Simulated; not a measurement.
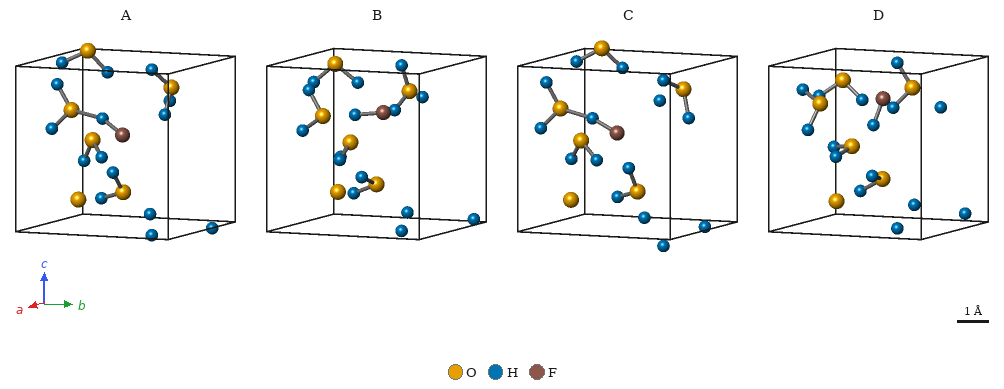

4 geometries from one relaxation of an amorphous cell of composition H13O6F, in shuffled order. Style: ball-and-stick. Shown: the cell of the calculation, slightly off an axis.

The cell holds 6 H2O + 1 HF. The run prepares the start of a later molecular dynamics calculation, from a guessed geometry.

These are results of an electronic-structure code, DFT PBE-D3(BJ), scalar-relativistic, plane waves, PAW, not measurements. Settings: plane-wave cutoff 420 eV; k-point mesh 1 × 1 × 1; occupations fermi dirac; smearing width 0.02 eV; no spin polarisation; atoms relaxed in a fixed cell; force threshold 0.3 eV/Å; at most 15 steps.

> Put them in the order of the run, from the start to the converged end.

D, B, A, C. They are steps 0, 4, 9, 14, at +278 meV per atom, +83.9 meV per atom, +20.1 meV per atom relative to the last. Over 13 accepted moves (14 points after the start) the energy falls by 278 meV per atom. Largest force component: 1.5 eV/Å at the start, 0.23 eV/Å at the end. 1 step only repeated the SCF at the same geometry. The forces were under the threshold at step 11 (counted from 0), but the run went on from there. The atom that moves furthest is an H atom (1.59 Å roughly along [−1 3 −1]). Largest moves by element: H 1.59 Å, F 1.25 Å, O 1.20 Å. The lattice vectors keep their values. Among the contacts that change: H–O 2.290 → 1.281 Å, F–H 0.934 → 1.074 Å, H–O 0.969 → 1.020 Å, H–O 0.969 → 0.996 Å. Bond angles that change, for instance: H–O–H 104.0° → 110.8°, H–O–H 104.0° → 98.6°, H–O–H 104.0° → 109.3°.

Limits of the set-up: the periodic images lie only 5.6 Å apart, so the values are limited by the cell's size.

The PBE-D3(BJ) relaxation behind this (20 atoms in its input) took 18 s on one thread (processor not recorded). Command: `dft run input.yaml --threads 1 --pin off --max-ram 3072MiB --backend cpu --events-out ev --progress --plain --runs-dir out`. The program was a development build.
